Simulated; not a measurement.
**Density-of-states calculation, with input and output: GeSi (part 1 of 2)**

System: GeSi (P1, 24 atoms in the cell).
Method: DFT PBE, scalar-relativistic, plane waves, PAW, no spin polarisation.

The structure was built on a prototype by a generator; it need not be a known phase. It belongs to a series of runs on one base structure; here: elements placed on the diamond lattice at random, relaxed. Figures and captions count atoms from 1; the log counts them from 0 in places.

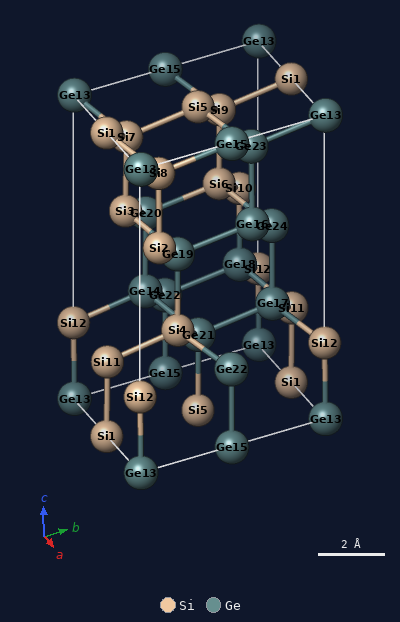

*The structure (ball-and-stick view of the cell of the calculation, seen at an oblique angle; atoms are numbered from 1 in the order of the input). An atom can appear more than once, as a periodic image.*

## Results in brief

```csv
quantity,value
outcome,converged
space group (tolerance 0.01 Å),P1 (1)
electrons treated,216
free energy,−59169.1095 eV
Fermi energy,7.389 eV
gap on the k-point mesh,0.52 eV
pressure,0.03 GPa
largest force (length of the vector),0.033 eV/Å
hardware,"4 threads of Intel Xeon (Granite Rapids), 32 GiB of memory available, shared host"
wall time,63 s (CPU time 4.1 min)
peak memory,3.2 GiB
```

## The input
```yaml
crystal:
  lattice:
    - [-5.608924, -5.606664, 0.002629]
    - [-0.000962, 5.604951, 5.60683]
    - [-5.588588, 5.588773, -5.589856]
  atoms:
    - { symbol: Si, position: [0.501080029, 0.00033329, 0.9983564414] }
    - { symbol: Si, position: [0.8331678548, 0.1657446945, 0.6715733577] }
    - { symbol: Si, position: [0.3341489125, 0.1618940316, 0.6715346335] }
    - { symbol: Si, position: [0.6643170436, 0.3261628117, 0.3300153368] }
    - { symbol: Si, position: [0.4962412158, 0.4963854067, 0.9949133364] }
    - { symbol: Si, position: [0.33320211, 0.6695954446, 0.6711165697] }
    - { symbol: Si, position: [0.3388213638, 0.1669429059, 0.916024156] }
    - { symbol: Si, position: [0.8293967664, 0.1636188305, 0.9162775727] }
    - { symbol: Si, position: [0.3393375572, 0.6696922974, 0.9164849053] }
    - { symbol: Si, position: [0.1744566649, 0.8367351717, 0.5869890129] }
    - { symbol: Si, position: [0.5022020253, 0.0036132016, 0.2435909321] }
    - { symbol: Si, position: [0.0024173269, 0.0005861963, 0.251102146] }
    - { symbol: Ge, position: [0.004186879, 0.0050065657, 0.0005523099] }
    - { symbol: Ge, position: [0.1673894636, 0.3287495516, 0.3369407111] }
    - { symbol: Ge, position: [0.0037758243, 0.4972828541, 0.997645562] }
    - { symbol: Ge, position: [0.8381700818, 0.6679412961, 0.6620475499] }
    - { symbol: Ge, position: [0.6685626182, 0.838265738, 0.328289587] }
    - { symbol: Ge, position: [0.17251205, 0.8389537696, 0.335366514] }
    - { symbol: Ge, position: [0.6643018929, 0.3257791971, 0.5812638894] }
    - { symbol: Ge, position: [0.1683860108, 0.3321928995, 0.5928439364] }
    - { symbol: Ge, position: [0.5029010563, 0.4965415502, 0.2457446463] }
    - { symbol: Ge, position: [0.9982133375, 0.4972546968, 0.2528674423] }
    - { symbol: Ge, position: [0.8307688604, 0.664580722, 0.9166355267] }
    - { symbol: Ge, position: [0.6645504333, 0.8363714642, 0.5842926176] }
basis:
  ecutwfc: 420
kpoints:
  mp_grid: { grid: [5, 5, 4] }
hamiltonian:
  xc: pbe
scf:
  occupations: { method: gaussian, width: 0.02 }
  n_extra_bands: 12
output:
  forces: true
  stress: true
  eigenvalues: true
  populations: true
  dos:
    method: { smearing: { sigma: 0.1, scheme: gaussian } }
    projected: true
    de: 0.02
  write_density: true
  write_potential: true
  elf: true
  volumetric_format: npy
```

Launch command:
```bash
dft run input.yaml --threads 4 --pin off --max-ram 9216MiB --backend cpu --events-out ev --progress --plain --runs-dir out
```

## Log
```
scf.n_extra_bands = 12 over 108 filled bands (N_el = 216.0): the run solves 120 bands
Engine: dft, x86_64-unknown-linux-gnu
Pseudopotentials: kind: paw
Pseudopotential: Si, paw, valence charge 4, recommended cutoff 420 eV (normal), Si.paw
Pseudopotential: Ge, paw, valence charge 14, recommended cutoff 420 eV (normal), Ge.paw
Functional definition: PBE
  parameter kappa = 0.804
  parameter beta = 0.06672455060314922
  exchange = pbe_x(kappa = kappa, mu = beta*pi^2/3)
  correlation = pbe_c(beta = beta)
Crystal: 24 atoms, lattice volume = 527.283 Å³
Basis set: ecut = 420 eV, 10235 PW (Γ), exchange–correlation on 108×108×144 points (8 copies of the dense FFT grid, shifted against one another)
Bands: 120, of which v1, the nominal top of the filled ones, is band 108 counted from 1 (107 counted from 0)
Symmetry: 1 space group operations
Space group: P1 (ITA 1), of the structure as read, at distance tolerance 8.1e-5 Å
k-points: 51 of 100 (time reversal used)
Non-local potential: Si, projectors of the file, l = 0: 2, l = 1: 2, l = 2: 2
Non-local potential: Ge, projectors of the file, l = 0: 2, l = 1: 2, l = 2: 3, l = 3: 1
PAW form: soft (Blöchl's): semilocal exchange-correlation on the pseudo side does not see the compensation charge
PAW one-centre angular grid: Si, 110 points (default); XC on 64 Gauss nodes
PAW one-centre angular grid: Ge, 590 points (default); XC on 64 Gauss nodes
Initial density: superposition of atomic densities (neutral atoms: chi_scale 0, normalization atom), corrected by the library's trained network
Initial wavefunctions: pseudopotential atomic-orbital guess
Functional: x = pbe(κ = 0.804, μ = 0.2195149727645171), c = pbe(β = 0.06672455060314922)
SCF iter   1: F=—  HF=-59169.115142 eV  |F-HF|=—  |Δ(HF+E_count)|=         —  Δρ=1.42e-3  dr2=1.46e-2  ethr=1.77e-3  ⟨swp⟩=6.7  Hψ=24771  notcnv=0  defer=3
preconditioner: auto → Resta (q_TF=auto, 2.351 Å⁻¹)  ε∞=5.9  [insulator: Δε(μ)=0.523 eV  Ē_g=7.146 eV  σ=0.020 eV  W_gap=1.00  n_scr=108 (ndim 8)  ℏωp=15.8 eV  f_vac=0.007  D(μ)=0.00/eV (n_scr^D=0)  ε∞_Penn≈5.9]
SCF iter   2: F=—  HF=-59169.109754 eV  |F-HF|=—  |Δ(HF+E_count)|=   5.39e-3  Δρ=9.27e-4  dr2=5.71e-3  ethr=6.74e-6  ⟨swp⟩=2.2  Hψ=13045  notcnv=0  defer=175
SCF iter   3: F=—  HF=-59169.109339 eV  |F-HF|=—  |Δ(HF+E_count)|=   4.15e-4  Δρ=3.94e-4  dr2=1.06e-3  ethr=2.64e-6  ⟨swp⟩=2.0  Hψ=11324  notcnv=0  defer=175
SCF iter   4: F=—  HF=-59169.109381 eV  |F-HF|=—  |Δ(HF+E_count)|=   4.28e-5  Δρ=1.56e-4  dr2=1.77e-4  ethr=4.92e-7  ⟨swp⟩=3.0  Hψ=11324  notcnv=0  defer=175
SCF iter   5: F=—  HF=-59169.109408 eV  |F-HF|=—  |Δ(HF+E_count)|=   2.66e-5  Δρ=3.78e-5  dr2=1.11e-5  ethr=8.20e-8  ⟨swp⟩=2.0  Hψ=11324  notcnv=0  defer=175
SCF iter   6: F=—  HF=-59169.109476 eV  |F-HF|=—  |Δ(HF+E_count)|=   6.84e-5  Δρ=1.58e-5  dr2=1.02e-6  ethr=5.14e-9  ⟨swp⟩=2.0  Hψ=11324  notcnv=0  defer=175
SCF iter   7: F=—  HF=-59169.109477 eV  |F-HF|=—  |Δ(HF+E_count)|=   1.84e-7  Δρ=6.78e-6  dr2=1.84e-7  ethr=4.71e-10  ⟨swp⟩=2.0  Hψ=11324  notcnv=0  defer=175
SCF iter   8: F=-59169.109477 eV  HF=-59169.109477 eV  |F-HF|=7.77e-9  |Δ(HF+E_count)|=   1.99e-7  Δρ=2.00e-6  dr2=1.56e-8  ethr=4.63e-11  ⟨swp⟩=13.9  Hψ=44667  notcnv=0
SCF 1 converged in 8 iterations: F = -59169.109477 eV  dr2 = 1.56e-8
  greatest PAW one-centre occupation: 0.998 electrons in one spin orbital (limit 2), on the Ge atom at site 22 (counted from 0), in its partial waves of l = 2
```

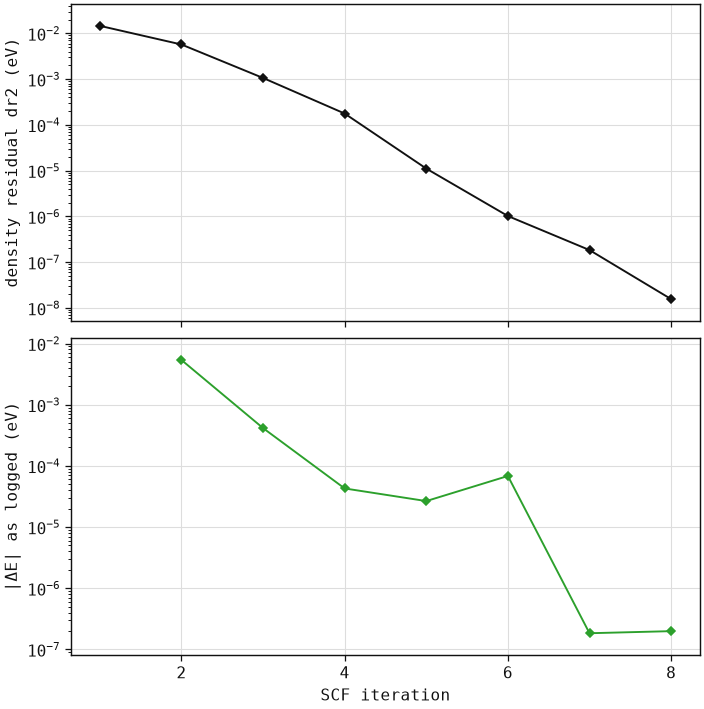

*Convergence of the self-consistent field: density residual dr2 and size of the energy change against the SCF iteration.*

The residual falls at every step.

```
SCF converged after 8 iterations
Free energy (F): -59169.109477 eV
Harris-Foulkes:  -59169.109477 eV  (|F-HF|=7.77e-9)
Internal energy: -59169.109477 eV  (E = F + TS)
E sigma→0 (E₀):  -59169.109477 eV
Fermi energy:    7.389330 eV
--- Per-component energies (eV) ---
  E_band       = -1889.075625
  E_kinetic    = 1811.831096
  E_local      = -34910.175070  (includes V_loc(G=0)·N_el)
  E_nonlocal   = 5333.462224
  E_hartree    = 15497.822277
  E_xc         = -1564.614692
  E_vxc        = -1330.435900  (∫ρ·V_xc dr)
  E_paw        = -30393.518822  (= ΣΔE_a)
  E_vpaw       = -3789.423046  (= ΣTr[D̂ρ^β])
  E_aug_tail   = 0.003690  (compensation charges beyond the density's cutoff)
  E_ewald      = -14943.920180
  E_smearing   = -0.000000  (= −TS)
  E_closure    = 0.000000  (closes the sum)
  Σ components = -59169.109477   (vs F -59169.109477, Δ=0.00e0)
--- Forces (eV/Å), atoms counted from 1 ---
  atom   1  Si    -0.01715185    -0.00871201    -0.02131532
  atom   2  Si    -0.01056053    -0.00047535    -0.01788700
  atom   3  Si    -0.01182594    -0.00102623    -0.01649480
  atom   4  Si    -0.01243675     0.00428889    -0.01777806
  atom   5  Si    -0.01532181    -0.00113868    -0.02290387
  atom   6  Si    -0.02488897    -0.01071884    -0.01747347
  atom   7  Si     0.01507126     0.00385271     0.02154861
  atom   8  Si     0.02341921     0.00145080     0.01260074
  atom   9  Si     0.01559922     0.01003904     0.02722442
  atom  10  Si     0.01594587     0.00165826     0.02651866
  atom  11  Si     0.00733903    -0.00337316     0.01253471
  atom  12  Si     0.01511511    -0.00262652     0.02265176
  atom  13  Ge    -0.02467353    -0.00360712    -0.01435223
  atom  14  Ge    -0.00788638     0.01095577    -0.01526356
  atom  15  Ge    -0.01058804    -0.00260643    -0.01495935
  atom  16  Ge    -0.01437270     0.00265144    -0.01528280
  atom  17  Ge    -0.01285284     0.00077041    -0.01885796
  atom  18  Ge    -0.02514416    -0.01072775    -0.01263219
  atom  19  Ge     0.02464625     0.00160485     0.01167588
  atom  20  Ge     0.01444955     0.00471336     0.01626626
  atom  21  Ge     0.02328083     0.00943450     0.01322329
  atom  22  Ge     0.00993186     0.00108666     0.01357812
  atom  23  Ge     0.00929649    -0.00095520     0.01212966
  atom  24  Ge     0.01360892    -0.00653874     0.01524958
  max |Σ_I F_I| component: 1.07e-6 eV/Å
--- Stress (GPa, compression-positive) ---
        0.016911      -0.076555       0.160731
       -0.076555       0.049450      -0.076713
        0.160731      -0.076713       0.018670
  P = ⅓ Tr σ = 0.0283 GPa (0.283 kbar)
--- Band table (eV; the first three rows and the last of 51) ---
  k-point 0: bands = ["-17.3837", "-17.3804", "-17.3776", "-17.3694", "-17.3631", "-17.3511", "-17.3457", "-17.3306", "-17.3227", "-17.3191", "-17.3010", "-17.2936", "-17.2827", "-17.2810", "-17.2795", "-17.2738", "-17.2663", "-17.2599", "-17.2564", "-17.2552", "-17.2526", "-17.2486", "-17.2420", "-17.2384", "-17.2362", "-17.2320", "-17.2308", "-17.2274", "-17.2264", "-17.2248", "-17.2211", "-17.2198", "-17.2176", "-17.2161", "-17.2142", "-17.2120", "-17.2070", "-17.2021", "-17.1978", "-17.1916", "-17.1908", "-17.1889", "-17.1783", "-17.1747", "-17.1656", "-17.1615", "-17.1591", "-17.1543", "-17.1515", "-17.1460", "-17.1445", "-17.1420", "-17.1365", "-17.1278", "-17.1182", "-17.1049", "-17.0969", "-17.0888", "-17.0879", "-17.0808", "-5.0649", "-3.8147", "-3.7555", "-2.9791", "-2.9060", "-2.7716", "-2.7001", "-2.6763", "-2.5461", "-1.2827", "-1.2177", "-1.1503", "-1.1436", "-1.0448", "-1.0311", "-0.0247", "0.0515", "0.2888", "0.3699", "0.3844", "0.4981", "1.5017", "1.6205", "4.0666", "4.0710", "4.1283", "4.1833", "4.1925", "4.2256", "4.2568", "4.2866", "4.3202", "4.3578", "4.3740", "4.3859", "5.2081", "5.2369", "5.2481", "5.2711", "5.3289", "5.3759", "5.9897", "6.0350", "6.1025", "6.1306", "7.1043", "7.1151", "7.1272", "7.7322", "7.7588", "7.8232", "7.8497", "7.8673", "7.9505", "8.0602", "8.2567", "8.4195", "8.7414", "8.7790", "8.9658"]
```
